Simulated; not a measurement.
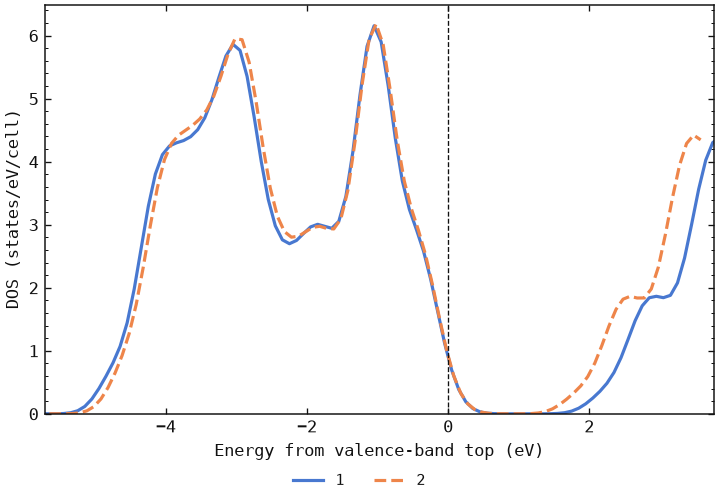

Total densities of states of SrTiO3 (cubic perovskite type before straining), space group P4/mmm, 5 atoms in the cell, relaxed with r2SCAN, then under +3 % epitaxial xy strain (a = 4.024 Å, c = 3.842 Å (tetragonal axes)), by two methods on the same cell. The DOS curves are built from the levels of the k mesh with Gaussians 0.55 eV wide, which also blur the band edges; ripples of that width can come from the mesh. Each is counted from its own valence-band top.

Which curve is which? The methods: PBE, r2SCAN.

Answer. 1 is r2SCAN; 2 is PBE. r2SCAN gives a gap of 2.10 eV and PBE gives a gap of 1.74 eV.

Settings. r2SCAN: built-in PAW set, no spin polarisation, no spin-orbit coupling, 6×6×6 k mesh, 500 eV cutoff, fixed occupations. PBE: built-in PAW set, no spin polarisation, no spin-orbit coupling, 6×6×6 k mesh, 420 eV cutoff, Fermi-Dirac smearing of 0.02 eV.

Gaps are the smallest over all k points computed. The cell is at −7 GPa in r2SCAN and −3 GPa in PBE. LDA, GGA and most meta-GGA functionals understate gaps. The cell was built by a generator and needn't be a form met in nature. r2SCAN: the PAW data sets were made with another functional.

Wall time of the runs with 5 atoms in the input: PBE single point, 1.7 s; r2SCAN single point, 4.4 s. They ran on 2 threads of AMD EPYC 7R13 (Zen 3). The times give a sense of scale, and aren't a controlled comparison. The hosts were shared with other jobs. The program was a development build.
